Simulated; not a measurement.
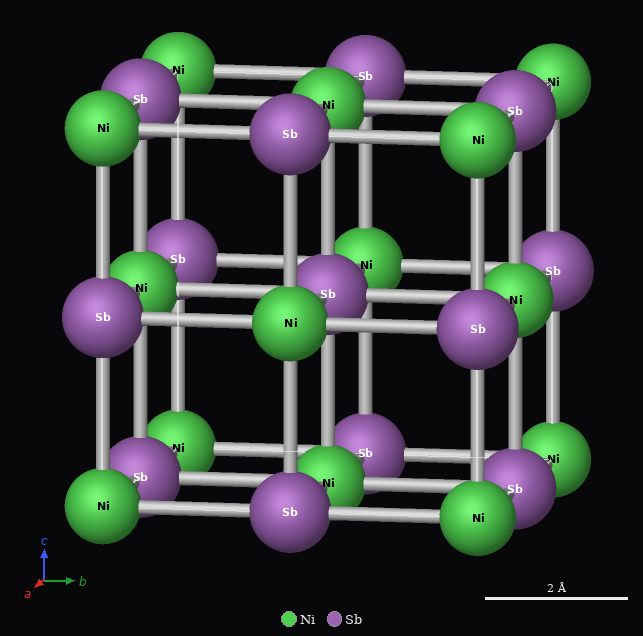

A ball-and-stick rendering, viewed slightly off an axis. The frame is the conventional unit cell; atoms at its boundary are shown with their periodic copies.

NiSb, space group Fm-3m (No. 225), a = 5.42 Å, b = 5.42 Å, c = 5.42 Å, α = 90.00°, β = 90.00°, γ = 90.00°.

All computed values are from DFT, PAW plane waves, PBE. Settings: an energy cutoff of 420 eV, k-points about 0.32 Å⁻¹ apart, Fermi-Dirac smearing of 0.1 eV, collinear spins.

What is the electronic character?

Answer. No gap: in this calculation bands cross the Fermi level.

State the hydrostatic pressure.

Answer. The computed pressure is -7.1 GPa (stretched: it would shrink).

Note that this is a generated cell, made by putting these elements into a known structure type (the compound may or may not exist in this form), and that it hasn't been relaxed. It was run through an electronic-structure code as a DFT input.

At this level of theory the cell isn't at rest (stretched, at -7 GPa), so its distances can differ from those at equilibrium, the more so the softer the solid.

The run behind this (4 atoms in its input) needed 62 s of wall time on one thread (processor not recorded). The program was a development build.
